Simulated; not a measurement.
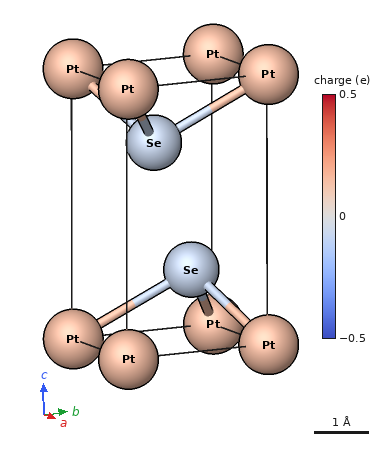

We look at a ball-and-stick model of the crystal slightly off an axis. Atoms at the boundary of the cell (the run's own, in a reduced setting) (the box) are drawn once for each face, edge or corner they touch. The atoms of this PtSe2 cell are coloured by their Bader charge.

The calculation used DFT, PAW plane waves, r2SCAN, with an energy cutoff of 500 eV, k-points about 0.33 Å⁻¹ apart, Fermi-Dirac smearing of 0.1 eV, no spin polarisation.

What do the colours say about charge transfer?

Answer. Most positive: Pt; most negative: Se. Charges: about Pt +0.1 e; Se -0.1 e. Little charge moves, as in a metallic or covalent solid.

What is drawn is a known structure type with the cell strained and the atoms shaken on purpose; it hasn't been relaxed. It was the input of a calculation with the program.

At this level of theory the cell isn't at rest (compressed, at 6 GPa and force components up to 0.9 eV/Å), so its distances can differ from those at equilibrium, the more so the softer the solid.

Cost: the run behind this (3 atoms in its input) took 64 s of wall time on 2 threads (processor not recorded). Launch command: `dft run input.yaml --threads 2 --pin off --max-ram 2560MiB --backend cpu --events-out ev --progress --plain --runs-dir out`. The program was a development build.
